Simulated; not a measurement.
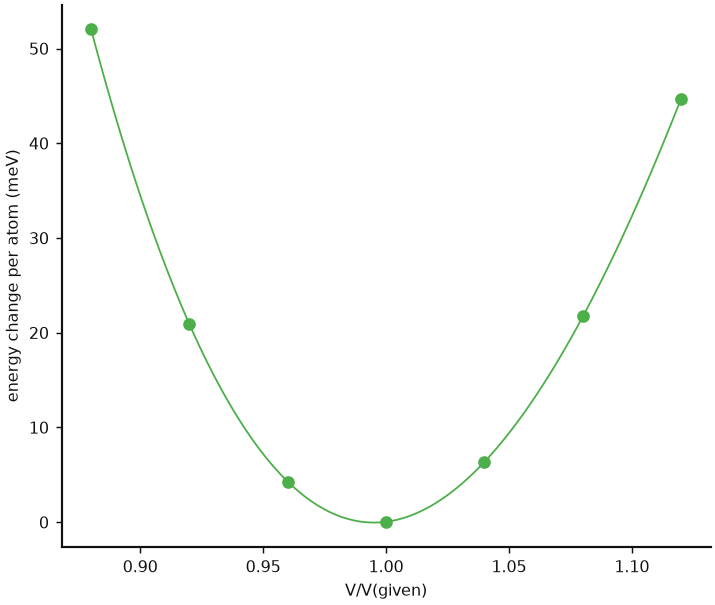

The figure shows the energy change per atom against V/V(given).

Computed with an electronic-structure code: plane-wave DFT, scalar-relativistic PAW made under PBE with cores redone for the functional, no dispersion; the given relaxed cell is scaled uniformly, energy at zero smearing counts from the unscaled cell, pressure at the given Fermi-Dirac smearing is positive in compression. Level: BLYP, no spin polarisation.

### For which of these solids was it computed?
A. La, Im-3m (No. 229), 40.7 Å³/atom
B. Tl, Fm-3m (No. 225), 35.4 Å³/atom
C. Hf, P6/mmm (No. 191), 22.9 Å³/atom

A, La: energy change per atom from 0.00 meV to 52.02 meV, V0 40.49 Å³/atom, B0 26.3 GPa. The others give: Tl, energy change per atom from 0.00 meV to 34.68 meV, V0 35.21 Å³/atom, B0 18.5 GPa; Hf, energy change per atom from 0 meV to 126 meV, V0 22.92 Å³/atom, B0 102 GPa.

Run times: 21 timed runs behind this (BLYP equation of state) took 0.51 to 8.8 s of wall time each (median 1.2 s), on 2 threads of Arm Neoverse V1 (where recorded). Some hosts were shared with other jobs. The program was a development build.
